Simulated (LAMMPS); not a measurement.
## Run report: CdTe, single-point calculation

- system: CdTe (2 atoms in the cell)
- method: classical potential CdTeSe.bop.table (style bop) (LAMMPS 22 Jul 2025 update 4)

The structure was built on a prototype by a generator. It belongs to a series of runs on one base structure; here: own cell.

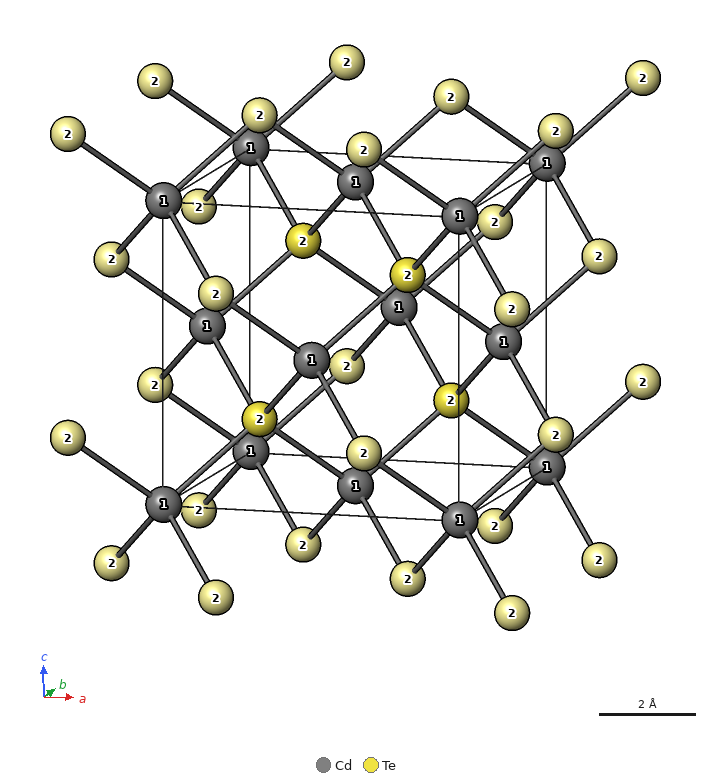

The structure as given in the input (ball-and-stick view of the cell 4 times as large as that of the calculation, set on its symmetry axes, seen slightly off an axis; neighbours outside the cell are drawn fainter; atoms are numbered from 1 in the order of the input). Near neighbours in the crystal (not all of them lie inside the picture): Cd has 4 Te at 2.81 Å; Te has 4 Cd at 2.81 Å.

## Input
```
units metal
boundary p p p
atom_style atomic
read_data data.lmp
pair_style bop
pair_coeff * * CdTeSe.bop.table Cd Te
comm_modify cutoff 15.0
thermo_style custom step pe press pxx pyy pzz pyz pxz pxy vol fmax
thermo_modify format float %.8f
dump 1 all custom 1 dump.lmp id type x y z fx fy fz
dump_modify 1 sort id format float %.8f
run 0
```

## File data.lmp
```
crystal

2 atoms
2 atom types

0.0 4.58550187 xlo xhi
0.0 3.97116109 ylo yhi
0.0 3.74404659 zlo zhi
2.29275090 2.29275093 1.32372035 xy xz yz

Masses

1 112.4140
2 127.6000

Atoms

1 1 0.02652759 0.02297359 0.02165968
2 2 2.31927849 1.34669391 0.95767133
```

Machine: 1 thread of Arm Neoverse N1, 98 GiB of memory available, shared host.

Run as:
```bash
lmp -in in.lmp -log none -nocite
```

## Log
```
using 1 OpenMP thread(s) per MPI task
Reading data file ...
  triclinic box = (0 0 0) to (4.5855019 3.9711611 3.7440466) with tilt (2.2927509 2.2927509 1.3237204)
WARNING: Triclinic box skew is large. LAMMPS will run inefficiently. (src/src/domain.cpp:221)
  1 by 1 by 1 MPI processor grid
  reading atoms ...
  2 atoms
  read_data CPU = 0.001 seconds
WARNING: No fixes with time integration, atoms won't move
Neighbor list info ...
  max neighbors/atom: 2000, page size: 100000
  master list distance cutoff = 6.649414
  ghost atom cutoff = 15
  binsize = 3.324707, bins = 3 2 2
  1 neighbor lists, perpetual/occasional/extra = 1 0 0
  (1) pair bop, perpetual
      attributes: full, newton on, ghost
      pair build: full/bin/ghost
      stencil: full/ghost/bin/3d
      bin: standard
Setting up Verlet run ...
  Unit style    : metal
  Current step  : 0
  Time step     : 0.001
Per MPI rank memory allocation (min/avg/max) = 5.642 | 5.642 | 5.642 Mbytes
   Step         PotEng         Press           Pxx            Pyy            Pzz            Pyz            Pxz            Pxy           Volume          Fmax
         0  -4.29769367 0.00001929 0.00512508 -0.00564089 0.00057368 0.00457821 0.00366449 0.00645754 68.17821456 0.00000028
Loop time of 2.339e-06 on 1 procs for 0 steps with 2 atoms

213.8% CPU use with 1 MPI tasks x 1 OpenMP threads

MPI task timing breakdown:
Section |  min time  |  avg time  |  max time  |%varavg| %total
---------------------------------------------------------------
Pair    | 0          | 0          | 0          |   0.0 |  0.00
Neigh   | 0          | 0          | 0          |   0.0 |  0.00
Comm    | 0          | 0          | 0          |   0.0 |  0.00
Output  | 0          | 0          | 0          |   0.0 |  0.00
Modify  | 0          | 0          | 0          |   0.0 |  0.00
Other   |            | 2.339e-06  |            |       |100.00

Nlocal:              2 ave           2 max           2 min
Histogram: 1 0 0 0 0 0 0 0 0 0
Nghost:           1727 ave        1727 max        1727 min
Histogram: 1 0 0 0 0 0 0 0 0 0
Neighs:              0 ave           0 max           0 min
Histogram: 1 0 0 0 0 0 0 0 0 0
FullNghs:           56 ave          56 max          56 min
Histogram: 1 0 0 0 0 0 0 0 0 0

Total # of neighbors = 56
Ave neighs/atom = 28
Neighbor list builds = 0
Dangerous builds = 0
```

## Summary

```csv
quantity,value
outcome,converged
space group (tolerance 0.01 Å),F-43m (216)
potential energy,−4.2977 eV
pressure,0.00 GPa
largest force (length of the vector),under 0.001 eV/Å
peak memory,0.035 GiB
```

Timing: the LAMMPS run behind this (2 atoms in its input) took 0.18 s of wall time on one thread of Arm Neoverse N1. The machine was shared with other jobs, which can slow a run.
